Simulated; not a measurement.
LaAgSb₂

```
La Ag Sb
1.0
     3.20897   -3.20897    0.00000
     3.20897    3.20897    0.00000
     0.00000    0.00000   11.50355
La Ag Sb
2 2 4
Direct
  0.50000 0.00000 0.23933
  0.00000 0.50000 0.76067
  0.00000 0.00000 0.50000
  0.50000 0.50000 0.50000
  0.00000 0.00000 0.00000
  0.50000 0.50000 0.00000
  0.50000 0.00000 0.66564
  0.00000 0.50000 0.33436
```

Space group P4/nmm; a generated structure, not necessarily the stable one; changed on purpose from its base cell (volume × 1.10, shape and atoms relaxed); computed pressure about −5 GPa in this cell.

Level of theory: DFT PBE, scalar-relativistic, plane waves, PAW.

Predict the valence pseudo-density and electron localisation function between the atoms.

Ag–Sb (2.96 Å): ρ at the midpoint is about 0.24 e/Å³; the ELF is about 0.35 at the midpoint: no localised pair shows between them.
La–Sb (3.57 Å): ρ at the midpoint is about 0.12 e/Å³; the ELF peaks at about 0.65 in the valence shell of Sb, 1.4 Å from its nucleus, and drops to about 0.15 between the two atoms.

Does the calculation give a band gap?

It has no gap at the Fermi level at this level of theory.

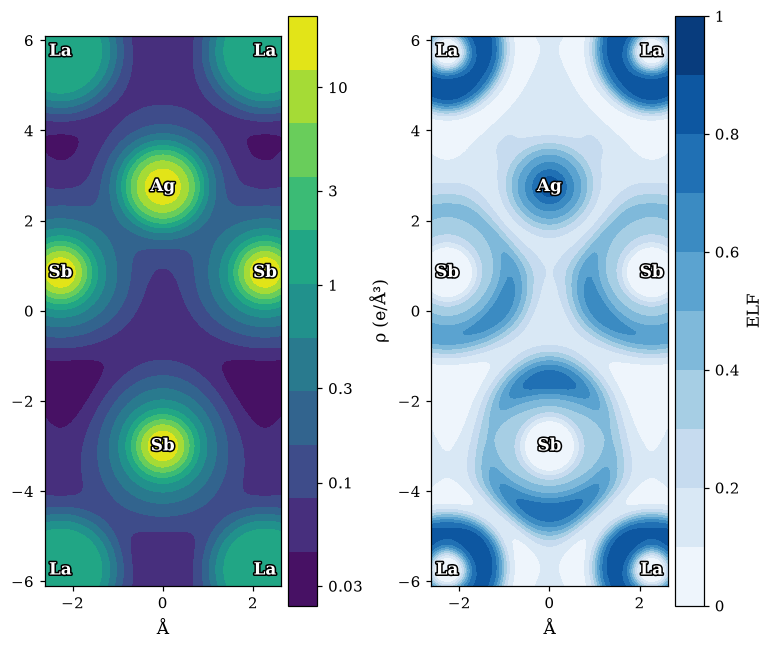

Computed valence pseudo-density and electron localisation function on the (010) plane of the conventional cell, in this order. 

The density is the valence pseudo-density of a PAW calculation; it isn't the true density close to the nuclei.

Cost: the PBE fixed-volume relaxation behind this (8 atoms in its input) needed 57 s of wall time on 4 threads of Arm Neoverse V1, with a peak memory of 1.1 GiB. Command: `dft run input.yaml --threads 4 --pin off --max-ram 10240MiB --backend cpu --events-out ev --progress --plain --runs-dir out`. The host was shared, so the time is rough. The program was a development build.
